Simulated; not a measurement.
System: Ga (space group Fm-3m).

Computed with an electronic-structure code: plane-wave DFT, scalar-relativistic PAW made under PBE with cores redone for the functional, no dispersion; the given relaxed cell is scaled uniformly, energy at zero smearing counts from the unscaled cell, pressure at the given Fermi-Dirac smearing is positive in compression. All runs: no spin polarisation.

- wave cutoff: 420 eV
- smearing width: 0.1 eV

Settings that differ: BLYP: k mesh 20×20×20; PBEsol: k mesh 15×15×15; V(given) differs: BLYP 21.61 Å³/atom, PBEsol 17.78 Å³/atom.

Describe the result: the energy change per atom against V/V(given), with one curve for each functional. The cases: BLYP; PBEsol.

The fitted equilibrium volumes, smallest first, are PBEsol 17.63, BLYP 21.58 Å³/atom. The fitted bulk moduli, smallest first, are BLYP 30.7, PBEsol 61.9 GPa.

BLYP:
| V/V(given) | energy change per atom (meV) |
| --- | --- |
| 0.88 | 37.13 |
| 0.92 | 14.95 |
| 0.96 | 3.33 |
| 1.00 | 0.00 |
| 1.04 | 3.27 |
| 1.08 | 11.81 |
| 1.12 | 24.55 |

PBEsol:
| V/V(given) | energy change per atom (meV) |
| --- | --- |
| 0.88 | 54.91 |
| 0.92 | 20.54 |
| 0.96 | 3.47 |
| 1.00 | 0.00 |
| 1.04 | 7.17 |
| 1.08 | 22.57 |
| 1.12 | 44.31 |

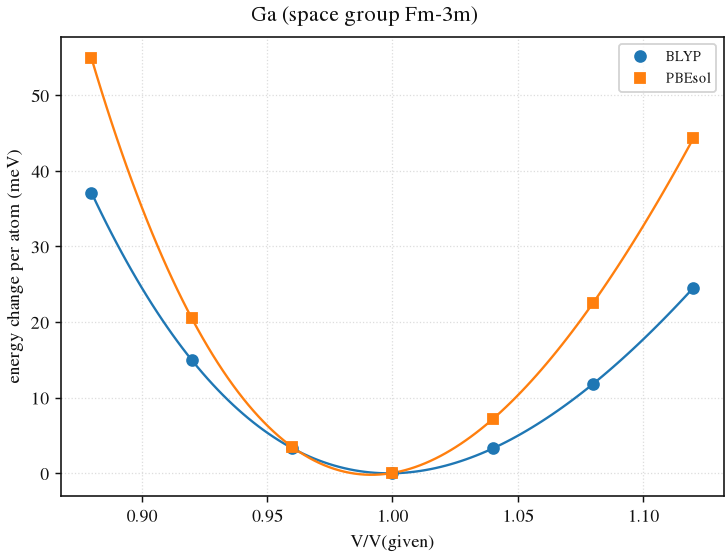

Wall times: PBEsol equation of state (7 runs), 1 to 2.1 s each; BLYP equation of state (7 runs), 2.2 to 2.6 s each. They ran on 2 threads (processor not recorded). This isn't a like-for-like benchmark. The program was a development build.
